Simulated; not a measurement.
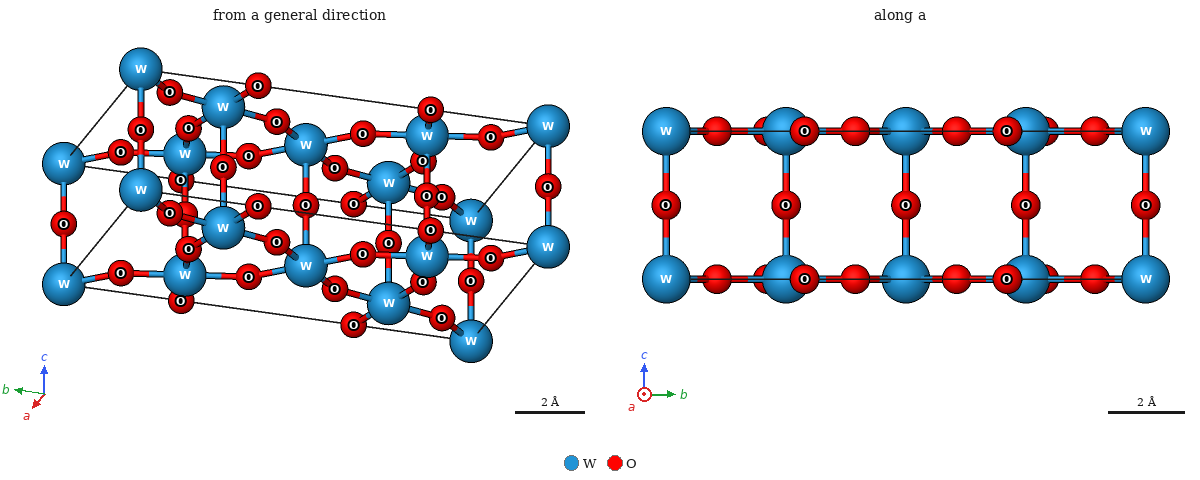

Crystal structure, ball-and-stick style, seen from a general direction and along the a axis. Atoms at the boundary of the conventional unit cell (the box) are drawn once for each face, edge or corner they touch.

The cell is given by a = 7.079 Å, b = 12.641 Å, c = 3.899 Å, α = 90.00°, β = 90.00°, γ = 90.00°.

Bonds are drawn for O–W up to 2.34 Å (cut-off distances).

### What ratio of elements does the structure have?

WO3. The cell holds 6 W, 18 O, counting shared atoms by their share.

### Which Bravais lattice does it have?

Base-centred orthorhombic.

### Describe the connectivity.

The bonds build a three-dimensional framework.

The structure comes from a structure as deposited in the Crystallography Open Database. The cell was then strained or its atoms displaced on purpose. An electronic-structure calculation with the program was run on it.

At this level of theory the cell isn't at rest (compressed, at 11 GPa and force components up to 0.7 eV/Å), so its distances can differ from those at equilibrium, the more so the softer the solid.

The run behind this (12 atoms in its input) needed 25 s (wall time) on one thread of Intel Xeon Platinum 8259CL (Skylake/Cascade Lake), with a peak memory of 0.58 GiB. The host was shared with other jobs. The program was a development build.
